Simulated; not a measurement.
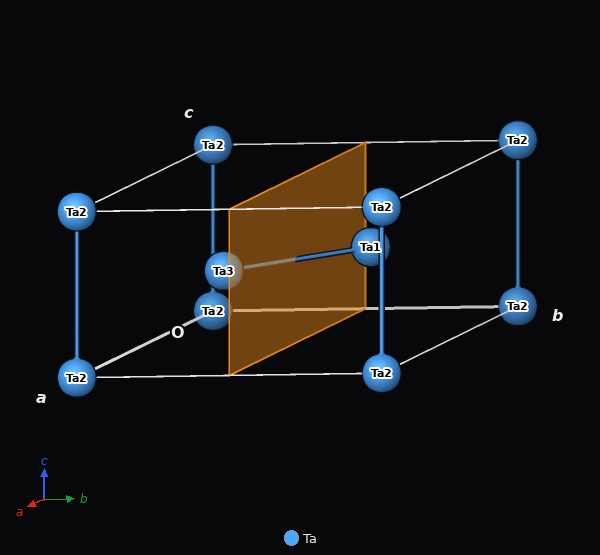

The shaded plane is a symmetry element of the crystal. Crystal: Ta, coordinates from a relaxation with DFT PBE, scalar-relativistic, plane waves, PAW; the starting structure was generated, so it need not be a known form of this composition. The drawing is computed from the coordinates (standard cell, symmetry found to 0.002 Å).

a = 4.864 Å, b = 4.864 Å, c = 2.728 Å, α = 90.00°, β = 90.00°, γ = 120.00°.

```tsv
atom	x	y	z
Ta1	0.3333	0.6667	0.5000
Ta2	0.0000	0.0000	0.0000
Ta3	0.6667	0.3333	0.5000
```

Is it a mirror or a glide plane, and what is the operation?

Answer. It is a glide plane with glide vector (1/2, 0, 0), parallel to (0 1 0), through (1/2, 1/2, 1/2): x, y, z → x−y+1, −y+1, z.

Onto which atom does it carry each atom (up to whole multiples of a, b and c)?

Answer. Ta1 → Ta3, Ta2 → Ta2, Ta3 → Ta1.

What is the crystal's space group?

Answer. P6/mmm, No. 191.

Cost: the PBE cell relaxation behind this (3 atoms in its input) needed 1.8 min of wall time on one thread (processor not recorded). The program was a development build.
